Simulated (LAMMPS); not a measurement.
SiC: geometry relaxation (part 1 of 2)

The run: geometry relaxation of SiC (4 atoms in the cell). Method and program: classical potential SiC.vashishta (style vashishta) (LAMMPS 22 Jul 2025 update 4).

The structure was built on a prototype by a generator. The run did not end well. The geometry comes from this level: r2SCAN.

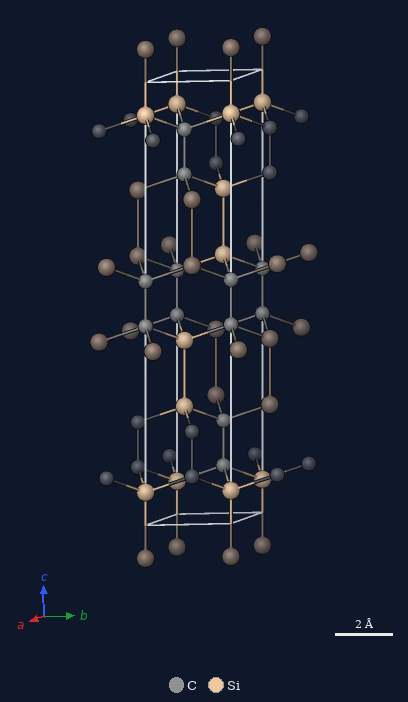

**Figure 1.** The input geometry (ball-and-stick view of the cell 3 times as large as that of the calculation, set on its symmetry axes, seen slightly off an axis; neighbours outside the cell are drawn fainter).

**Input**
```
units metal
boundary p p p
atom_style atomic
read_data data.lmp
pair_style vashishta
pair_coeff * * SiC.vashishta C Si
thermo_style custom step pe press pxx pyy pzz pyz pxz pxy vol fmax
thermo_modify format float %.8f
dump 1 all custom 10 dump.lmp id type x y z fx fy fz
dump_modify 1 sort id format float %.8f
thermo 10
fix 1 all box/relax tri 0.0 vmax 0.001
min_style cg
minimize 0.0 1.0e-6 400 4000
minimize 0.0 1.0e-6 400 4000
unfix 1
undump 1
write_dump all custom end.lmp id type x y z modify sort id format float %.8f
run 0
```

**File data.lmp**
```
crystal

4 atoms
2 atom types

0.0 5.61107096 xlo xhi
0.0 2.96453018 ylo yhi
0.0 2.63352423 zlo zhi
4.76399813 4.76399813 1.36124551 xy xz yz

Masses

1 12.0110
2 28.0850

Atoms

1 1 6.80033379 1.94309981 1.18295556
2 2 14.01081399 4.00339319 2.43725836
3 2 1.12825323 0.32238250 0.19626587
4 1 8.33873343 2.38267589 1.45056866
```

Hardware: 1 thread of Arm Neoverse V1, 24 GiB of memory available, shared host.

Launch command:
```bash
lmp -in in.lmp -log none -nocite
```

**What the program printed**
```
using 1 OpenMP thread(s) per MPI task
Reading data file ...
  triclinic box = (0 0 0) to (5.611071 2.9645302 2.6335242) with tilt (4.7639981 4.7639981 1.3612455)
WARNING: Triclinic box skew is large. LAMMPS will run inefficiently. (src/src/domain.cpp:221)
  1 by 1 by 1 MPI processor grid
  reading atoms ...
  4 atoms
  read_data CPU = 0.000 seconds
Neighbor list info ...
  max neighbors/atom: 2000, page size: 100000
  master list distance cutoff = 9.35
  ghost atom cutoff = 9.35
  binsize = 4.675, bins = 4 1 1
  1 neighbor lists, perpetual/occasional/extra = 1 0 0
  (1) pair vashishta, perpetual
      attributes: full, newton on
      pair build: full/bin/atomonly
      stencil: full/bin/3d
      bin: standard
Setting up cg style minimization ...
  Unit style    : metal
  Current step  : 0
WARNING: Energy due to 6 extra global DOFs will be included in minimizer energies
 (src/src/min.cpp:222)
Per MPI rank memory allocation (min/avg/max) = 4.303 | 4.303 | 4.303 Mbytes
   Step         PotEng         Press           Pxx            Pyy            Pzz            Pyz            Pxz            Pxy           Volume          Fmax
         0  -2.66921961 1284778.66261194 3387870.49298687 319086.25054241 147379.24430653 166095.87877656 581291.50268082 954818.13275470 43.80654031 74.37007680
        10  -4.56490371 1111068.41238023 2944230.89924077 268694.52228139 120279.81561852 139354.60172857 503402.08511051 825744.76486953 44.30472381 65.96944999
        20  -6.26223575 958062.97189535 2554392.11453687 223804.82423163 95991.97691756 115672.58374963 435807.39265900 713464.01869328 44.80189861 58.59269938
        30  -7.78643644 823854.68881228 2213482.77449788 183763.81399185 74317.47794712 94680.71121205 376924.23613866 615657.50724779 45.29725326 52.10554739
        40  -9.15820030 709700.00165820 1924525.90290955 149056.49033109 55517.61173396 76263.53830873 324076.62580343 528203.21649630 45.78985420 46.40209271
        50  -10.39532169 609030.21689481 1671929.05816044 116912.08083943 38249.51168456 59223.19354200 279725.36323295 453877.64442627 46.27834922 41.39612482
        60  -11.51519874 520764.45294009 1450950.83703891 88134.51769357 23208.00408779 44026.44652877 241177.59053213 389476.59209719 46.76101759 36.98195970
        70  -12.53258143 443494.47947956 1257828.17684367 62495.85390588 10159.40768911 30434.95092252 207621.53902171 333553.89896100 47.23625254 33.08218291
        80  -13.46049038 375687.33577905 1088919.76516247 39547.96951329 -1405.72733863 18127.93976489 178691.70931300 285003.09382888 47.70197712 29.62975937
        90  -14.31036343 316086.82401934 941291.35500362 18994.43072945 -12025.31367507 5746.95972782 154328.98951661 243927.13672507 48.15549002 26.56360611
       100  -15.09272763 262272.24695795 808819.67050962 27.28997853 -22030.21961432 -6192.10482253 134925.80419269 209989.65235012 48.59321725 23.82355026
       110  -15.81872491 214212.83699536 689395.06172228 -16311.26902312 -30445.28171309 -17057.74265819 118926.28766916 180536.87134166 49.01074142 21.36576233
       120  -16.49784293 171431.39726435 581741.87905754 -30148.83707332 -37298.85019118 -26517.28798714 104743.67840421 155385.87501990 49.40372173 19.14578574
       130  -17.14032947 133555.89963860 484330.53628317 -41003.17543667 -42659.66193069 -34615.09906725 92087.80317740 133465.81234815 49.76634675 17.12439140
       140  -17.75447377 101499.48427888 398378.44146889 -48296.09456763 -45583.89406464 -41341.94320529 80466.24001252 113384.43174255 50.09314463 15.27179264
       150  -18.34804365 74319.79852924 321621.26324336 -52081.52710104 -46580.34055459 -46517.32167930 70503.95093671 94304.69026172 50.37869488 13.55942772
       160  -18.92977616 52343.10402555 253843.66941777 -51887.78941092 -44926.56793019 -50162.02323143 61296.72582087 75952.08771794 50.61709962 11.96032498
       170  -19.50620773 36569.29583908 196818.01193662 -47276.34105071 -39833.78336865 -52385.00433656 51509.51931599 58293.49369343 50.80783992 10.45324406
       180  -20.07431105 26595.31203247 151299.55736272 -39696.02493181 -31817.59633349 -53289.31489616 40774.40149036 42106.24540899 50.96375798 9.03582149
       190  -20.63099041 20028.92015715 113014.66541419 -31345.60222329 -21582.30271944 -52863.55782734 29712.51221860 28060.90775623 51.10316923 7.69178398
       200  -21.17521254 15634.84889864 81760.03945517 -24342.61662019 -10512.87613905 -51329.35472940 17841.45749706 16769.09331569 51.25035409 6.39623732
       210  -21.68103684 11610.01637008 57604.14381690 -20326.50556217 -2447.58914450 -49669.00729180 7052.99963131 9070.61514586 51.40953361 5.18148732
       220  -22.05128055 8752.61655130 44966.32848980 -19392.70472849 684.22589260 -48659.15275995 1884.70501120 4435.11517140 51.53591998 4.27612260
       230  -22.31973593 4578.24413140 35988.53255884 -22383.93338147 130.13321682 -49118.57039062 -1406.58936548 863.45084656 51.59582129 3.60505574
       240  -22.51969626 819.44938095 29422.64563640 -25662.69950886 -1301.59798469 -49992.59673107 -3705.32430339 -2171.36329303 51.56270740 3.09448121
       250  -22.67370170 -2734.76058181 24588.54418588 -29615.30255211 -3177.52337920 -51695.35975195 -5271.18775039 -5111.26162041 51.44318086 2.69519707
       260  -22.79643841 -5799.42910125 20839.57477984 -33558.08470904 -4679.77737456 -53765.13903579 -6760.80684569 -8129.15431932 51.25005683 2.37619028
       270  -22.89800540 -8695.37673029 17756.78026551 -37786.92051293 -6055.98994344 -56374.26475666 -8192.26287052 -11176.14076393 50.99595139 2.11629274
       280  -22.98532308 -11537.37753023 15123.62853593 -42328.05162710 -7407.70949950 -59588.30449625 -9608.53859738 -14242.11517125 50.68970349 1.90151126
       290  -23.06331639 -13782.92905253 13450.78685537 -46488.55497671 -8311.01903623 -62978.27744220 -10714.63938580 -17022.21921874 50.34148283 1.72491833
       300  -23.13448878 -12855.10057584 13353.04626592 -44386.43234075 -7531.91565268 -62201.67072073 -10148.93316303 -16338.71054504 49.98147195 1.58800288
       310  -23.19812220 -10652.23893878 14321.08324980 -39207.25389058 -7070.54617555 -58798.34734996 -8144.69724364 -13145.25228002 49.64762745 1.48283430
       320  -23.25496595 -8125.56212590 15519.72384816 -33596.04601510 -6300.36421075 -54172.85241090 -5658.89432728 -9536.85548391 49.34404062 1.39311081
       330  -23.30580278 -5859.78663064 16088.40430766 -27879.25854088 -5788.50565870 -48862.47048920 -3496.60112781 -6303.80540248 49.07545213 1.30464222
       340  -23.35182849 -4637.37095492 15167.77033297 -23619.37051321 -5460.51268452 -43207.35178366 -1917.83386875 -4634.74525618 48.83108231 1.21252256
       350  -23.39401297 -3923.69639563 13417.68681801 -20030.88477239 -5157.89123249 -38034.25176591 -1192.81204490 -3817.78439991 48.59599417 1.11421977
       360  -23.43280094 -4145.56009023 11271.00602169 -18213.55651755 -5494.12977482 -34506.41624824 -1203.39933094 -3894.62378383 48.35304108 1.01481936
       370  -23.46868650 -4533.56738826 8800.07782555 -16745.64028602 -5655.13970430 -31422.30458732 -1498.17743735 -4243.72408319 48.08733157 0.91883025
       380  -23.50196878 -3957.00750845 7373.40362792 -14254.48900215 -4989.93715112 -27737.67629968 -1080.05620475 -3662.77776846 47.80483608 0.81727375
       390  -23.53146996 -1328.58882145 8546.16509544 -9048.95506986 -3482.97648993 -21334.82972231 939.39115994 -711.15046225 47.56159315 0.68902635
       400  -23.55661362 1362.64561144 9932.98598777 -3524.14224835 -2320.90690511 -13157.30674074 2826.44341151 2502.73866823 47.44232543 0.52737288
Loop time of 0.0218396 on 1 procs for 400 steps with 4 atoms

96.1% CPU use with 1 MPI tasks x 1 OpenMP threads

Minimization stats:
  Stopping criterion = max iterations
  Energy initial, next-to-last, final =
      -2.6692196145725  -23.5542556854783  -23.5566136226396
  Force two-norm initial, final = 157.14935 1.0714442
  Force max component initial, final = 92.630796 0.52737288
  Final line search alpha, max atom move = 0.0020792425 0.0010965361
  Iterations, force evaluations = 400 400

MPI task timing breakdown:
Section |  min time  |  avg time  |  max time  |%varavg| %total
---------------------------------------------------------------
Pair    | 0.010457   | 0.010457   | 0.010457   |   0.0 | 47.88
Neigh   | 0.00022974 | 0.00022974 | 0.00022974 |   0.0 |  1.05
Comm    | 0.0027422  | 0.0027422  | 0.0027422  |   0.0 | 12.56
Output  | 0.0012162  | 0.0012162  | 0.0012162  |   0.0 |  5.57
Modify  | 0          | 0          | 0          |   0.0 |  0.00
Other   |            | 0.007194   |            |       | 32.94

Nlocal:              4 ave           4 max           4 min
Histogram: 1 0 0 0 0 0 0 0 0 0
Nghost:           2154 ave        2154 max        2154 min
Histogram: 1 0 0 0 0 0 0 0 0 0
Neighs:              0 ave           0 max           0 min
Histogram: 1 0 0 0 0 0 0 0 0 0
FullNghs:         1108 ave        1108 max        1108 min
Histogram: 1 0 0 0 0 0 0 0 0 0

Total # of neighbors = 1108
Ave neighs/atom = 277
Neighbor list builds = 4
Dangerous builds = 0
Setting up cg style minimization ...
  Unit style    : metal
  Current step  : 400
WARNING: Energy due to 6 extra global DOFs will be included in minimizer energies
 (src/src/min.cpp:222)
Per MPI rank memory allocation (min/avg/max) = 5.556 | 5.556 | 5.556 Mbytes
   Step         PotEng         Press           Pxx            Pyy            Pzz            Pyz            Pxz            Pxy           Volume          Fmax
       400  -23.55661362 1362.64561144 9932.98598777 -3524.14224835 -2320.90690511 -13157.30674074 2826.44341151 2502.73866823 47.44232543 0.52737288
       410  -23.57820113 1006.60564882 5785.88939509 -1164.54393993 -1601.52850868 -8567.40277695 1959.78587031 2001.47404954 47.58171668 0.32679791
       420  -23.59100663 423.09017786 3156.13875450 -743.82633796 -1143.04188297 -5293.75995371 1154.07295210 1032.02747907 47.71585844 0.16661988
       430  -23.59683381 1250.00378794 2725.26387523 1021.31952373 3.42796485 -3391.77388284 -610.64596253 -1305.98131949 47.78476254 0.08099126
       440  -23.59919592 -1495.47793426 -704.48333837 -1395.15454108 -2386.79592332 -988.63065777 1790.42509272 3033.61422083 47.85499155 0.04321788
       441  -23.59919592 -1495.47793426 -704.48333837 -1395.15454108 -2386.79592332 -988.63065777 1790.42509272 3033.61422083 47.85499155 0.04321788
Loop time of 0.00334982 on 1 procs for 41 steps with 4 atoms

72.8% CPU use with 1 MPI tasks x 1 OpenMP threads

Minimization stats:
  Stopping criterion = linesearch alpha is zero
  Energy initial, next-to-last, final =
     -23.5566136226396  -23.5991959175882  -23.5991959175882
  Force two-norm initial, final = 1.0807532 0.31036005
  Force max component initial, final = 0.52737288 0.24613699
  Final line search alpha, max atom move = 1.0273435e-07 2.5286724e-08
  Iterations, force evaluations = 41 57

MPI task timing breakdown:
Section |  min time  |  avg time  |  max time  |%varavg| %total
---------------------------------------------------------------
Pair    | 0.0016313  | 0.0016313  | 0.0016313  |   0.0 | 48.70
Neigh   | 0          | 0          | 0          |   0.0 |  0.00
Comm    | 0.00043797 | 0.00043797 | 0.00043797 |   0.0 | 13.07
Output  | 0.00012704 | 0.00012704 | 0.00012704 |   0.0 |  3.79
Modify  | 0          | 0          | 0          |   0.0 |  0.00
Other   |            | 0.001154   |            |       | 34.44

Nlocal:              4 ave           4 max           4 min
Histogram: 1 0 0 0 0 0 0 0 0 0
Nghost:           2316 ave        2316 max        2316 min
Histogram: 1 0 0 0 0 0 0 0 0 0
Neighs:              0 ave           0 max           0 min
Histogram: 1 0 0 0 0 0 0 0 0 0
FullNghs:         1152 ave        1152 max        1152 min
Histogram: 1 0 0 0 0 0 0 0 0 0

Total # of neighbors = 1152
Ave neighs/atom = 288
Neighbor list builds = 0
Dangerous builds = 0
WARNING: No fixes with time integration, atoms won't move
Setting up Verlet run ...
  Unit style    : metal
  Current step  : 441
  Time step     : 0.001
Per MPI rank memory allocation (min/avg/max) = 3.182 | 3.182 | 3.182 Mbytes
   Step         PotEng         Press           Pxx            Pyy            Pzz            Pyz            Pxz            Pxy           Volume          Fmax
       441  -23.59919592 -1495.47793426 -704.48333837 -1395.15454108 -2386.79592332 -988.63065777 1790.42509272 3033.61422083 47.85499155 0.04321788
Loop time of 1.387e-06 on 1 procs for 0 steps with 4 atoms

144.2% CPU use with 1 MPI tasks x 1 OpenMP threads

MPI task timing breakdown:
Section |  min time  |  avg time  |  max time  |%varavg| %total
---------------------------------------------------------------
Pair    | 0          | 0          | 0          |   0.0 |  0.00
Neigh   | 0          | 0          | 0          |   0.0 |  0.00
Comm    | 0          | 0          | 0          |   0.0 |  0.00
Output  | 0          | 0          | 0          |   0.0 |  0.00
Modify  | 0          | 0          | 0          |   0.0 |  0.00
Other   |            | 1.387e-06  |            |       |100.00

Nlocal:              4 ave           4 max           4 min
Histogram: 1 0 0 0 0 0 0 0 0 0
Nghost:           2478 ave        2478 max        2478 min
Histogram: 1 0 0 0 0 0 0 0 0 0
Neighs:              0 ave           0 max           0 min
Histogram: 1 0 0 0 0 0 0 0 0 0
FullNghs:         1160 ave        1160 max        1160 min
Histogram: 1 0 0 0 0 0 0 0 0 0

Total # of neighbors = 1160
Ave neighs/atom = 290
Neighbor list builds = 0
Dangerous builds = 0
```

**Trajectory as extended XYZ (Å, eV, eV/Å), 40 frames, from step=0 to step=390**
```
4
Lattice="5.6111 0.0000 0.0000 4.7640 2.9645 0.0000 4.7640 1.3612 2.6335" Properties=species:S:1:pos:R:3:forces:R:3 step=0 energy=-2.66922 pressure_GPa=128.48
C     6.8003    1.9431    1.1830  -74.3701 -21.2502 -12.9371
Si   14.0108    4.0034    2.4373   -6.9984  -1.9997  -1.2174
Si    1.1283    0.3224    0.1963    6.9984   1.9997   1.2174
C     8.3387    2.3827    1.4506   74.3701  21.2502  12.9371
4
Lattice="5.6672 0.0000 0.0000 4.7940 2.9673 0.0000 4.7846 1.3629 2.6346" Properties=species:S:1:pos:R:3:forces:R:3 step=10 energy=-4.56490 pressure_GPa=111.11
C     6.8121    1.9414    1.1815  -65.9694 -18.7141 -11.3589
Si   14.0807    4.0058    2.4376   -6.9396  -1.9531  -1.1635
Si    1.1090    0.3216    0.1959    6.9396   1.9531   1.1635
C     8.3776    2.3860    1.4520   65.9694  18.7141  11.3589
4
Lattice="5.7233 0.0000 0.0000 4.8241 2.9700 0.0000 4.8053 1.3644 2.6357" Properties=species:S:1:pos:R:3:forces:R:3 step=20 energy=-6.26224 pressure_GPa=95.81
C     6.8237    1.9396    1.1800  -58.5927 -16.4977  -9.9807
Si   14.1507    4.0082    2.4379   -6.8722  -1.9058  -1.1122
Si    1.0898    0.3208    0.1956    6.8722   1.9058   1.1122
C     8.4167    2.3894    1.4535   58.5927  16.4977   9.9807
4
Lattice="5.7794 0.0000 0.0000 4.8544 2.9726 0.0000 4.8261 1.3659 2.6367" Properties=species:S:1:pos:R:3:forces:R:3 step=30 energy=-7.78644 pressure_GPa=82.39
C     6.8352    1.9378    1.1785  -52.1055 -14.5564  -8.7746
Si   14.2208    4.0104    2.4381   -6.7963  -1.8580  -1.0632
Si    1.0708    0.3201    0.1954    6.7963   1.8580   1.0632
C     8.4564    2.3927    1.4550   52.1055  14.5564   8.7746
4
Lattice="5.8355 0.0000 0.0000 4.8847 2.9750 0.0000 4.8471 1.3674 2.6375" Properties=species:S:1:pos:R:3:forces:R:3 step=40 energy=-9.15820 pressure_GPa=70.97
C     6.8465    1.9359    1.1770  -46.4021 -12.8571  -7.7187
Si   14.2909    4.0124    2.4383   -6.7110  -1.8103  -1.0170
Si    1.0519    0.3195    0.1952    6.7110   1.8103   1.0170
C     8.4963    2.3960    1.4565   46.4021  12.8571   7.7187
4
Lattice="5.8916 0.0000 0.0000 4.9148 2.9773 0.0000 4.8680 1.3687 2.6382" Properties=species:S:1:pos:R:3:forces:R:3 step=50 energy=-10.39532 pressure_GPa=60.90
C     6.8575    1.9339    1.1755  -41.3961 -11.3653  -6.7932
Si   14.3607    4.0143    2.4384   -6.6114  -1.7671  -0.9756
Si    1.0332    0.3189    0.1951    6.6114   1.7671   0.9756
C     8.5364    2.3993    1.4580   41.3961  11.3653   6.7932
4
Lattice="5.9477 0.0000 0.0000 4.9450 2.9794 0.0000 4.8890 1.3699 2.6388" Properties=species:S:1:pos:R:3:forces:R:3 step=60 energy=-11.51520 pressure_GPa=52.08
C     6.8681    1.9318    1.1740  -36.9820 -10.0538  -5.9808
Si   14.4303    4.0158    2.4384   -6.5020  -1.7237  -0.9372
Si    1.0147    0.3186    0.1951    6.5020   1.7237   0.9372
C     8.5769    2.4026    1.4595   36.9820  10.0538   5.9808
```

Cost: the LAMMPS run behind this (4 atoms in its input) lasted 0.14 s of wall time on one thread of Arm Neoverse V1. The machine was shared, so the time is rough.
